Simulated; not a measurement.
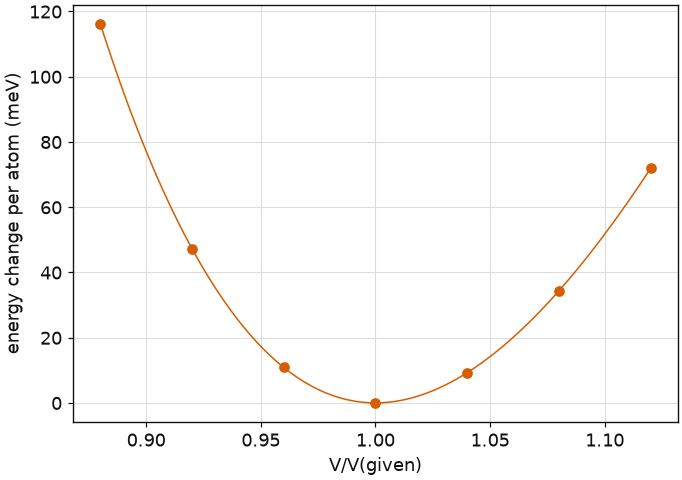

The figure shows the energy change per atom against V/V(given).

Method: plane-wave DFT, scalar-relativistic PAW made under PBE with cores redone for the functional, no dispersion; the given relaxed cell is scaled uniformly, energy at zero smearing counts from the unscaled cell, pressure at the given Fermi-Dirac smearing is positive in compression. Level: LDA, no spin polarisation.

Q: For which of these solids was it computed?
A. Cu, P6/mmm (No. 191), 11.1 Å³/atom
B. Na, Fd-3m (No. 227), 48.3 Å³/atom
C. Pt, P6/mmm (No. 191), 15.1 Å³/atom

A: A, Cu: energy change per atom from 0 meV to 116 meV, V0 11.08 Å³/atom, B0 181 GPa. The others give: Pt, energy change per atom from 0 meV to 255 meV, V0 15.1 Å³/atom, B0 291 GPa; Na, energy change per atom from 0.00 meV to 10.22 meV, V0 48.55 Å³/atom, B0 3.56 GPa.

Cost: 21 timed runs behind this (inputs of 2 to 3 atoms) needed 0.92 to 3.3 s of wall time each (median 1.1 s), on 2 threads of Arm Neoverse V2 (where recorded). Some hosts were shared, and the program was a development build.
